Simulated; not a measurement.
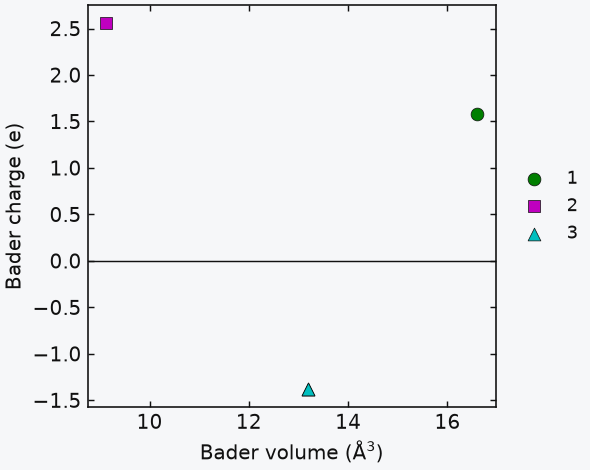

Bader charges of the atoms (positive: electrons lost), against the volumes of their basins.

Structure: SrZrO₃, space group Pm-3m (No. 221), 5 atoms in the cell.

Method: DFT with PBE, PAW plane waves, no spin polarisation, 6×6×6 k mesh, 420 eV cutoff, Fermi-Dirac smearing of 0.1 eV.

> Which number is which element?

1 is Sr; 2 is Zr; 3 is O. The Bader charges are Zr +2.55 e, Sr +1.59 e and O −1.38 e.

The structure was built from a prototype or by substitution, so it need not be a known phase. The cell is at 20 GPa in this functional.

The run behind this (5 atoms in its input) took 29 s on one thread (processor not recorded). The program was a development build.
